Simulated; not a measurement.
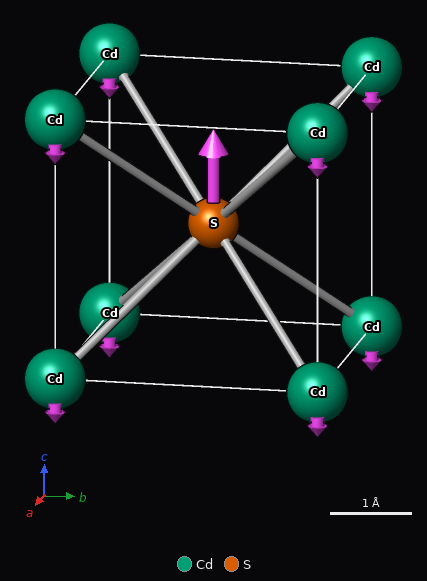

The lowest optical mode of a crystal of CdS (a generated structure) at a fixed volume, space group Pm-3m (No. 221), at the zone centre. The pink arrows are the displacements of the atoms (eigenvector over the root of the mass), of arbitrary overall length and sign. Style: ball-and-stick. Shown: the cell of the calculation, slightly off an axis.

Level of theory: DFT r2SCAN+D3(BJ), scalar-relativistic, plane waves, PAW.

Input file:
```yaml
crystal:
  lattice:
    - [3.3126, 0.0, 0.0]
    - [0.0, 3.3126, 0.0]
    - [0.0, 0.0, 3.3126]
  atoms:
    - { symbol: Cd, position: [0.0, 0.0, 0.0] }
    - { symbol: S, position: [0.5, 0.5, 0.5] }
basis:
  ecutwfc: 500
kpoints:
  mp_grid: { grid: [12, 12, 12] }
hamiltonian:
  xc: r2scan
  dispersion: d3bj
scf:
  occupations: { method: fermi_dirac, width: 0.15 }
output:
  eigenvalues: true
phonons:
  method: dfpt
  eigenvectors: true
```

Command:
```bash
dft run input.yaml --threads 1 --pin off --max-ram 2560MiB --backend cpu --events-out ev --progress --plain --runs-dir out
```

The frequencies depend somewhat on the k-mesh and the smearing.

Q: Is the structure stable against all modes at this point?

A: Yes: this softest mode has a real frequency, and so have all others here. That speaks for this wave vector alone: the rest of the zone isn't judged here. This is the T₁u mode (triply degenerate; one member of the set is drawn) at 70 cm⁻¹, the only optical level, infrared-active by symmetry. The S sublattice moves against the Cd sublattice, along c; the kinetic energy is shared as S 78 %, Cd 22 %. In this calculation the crystal has no gap, so free carriers would screen its infrared response.

The r2SCAN+D3(BJ) phonon run behind this took 60 s (wall time) on one thread of Intel Xeon 6975P-C (Granite Rapids), with a peak memory of 1 GiB. The host was shared, and the program was a development build.
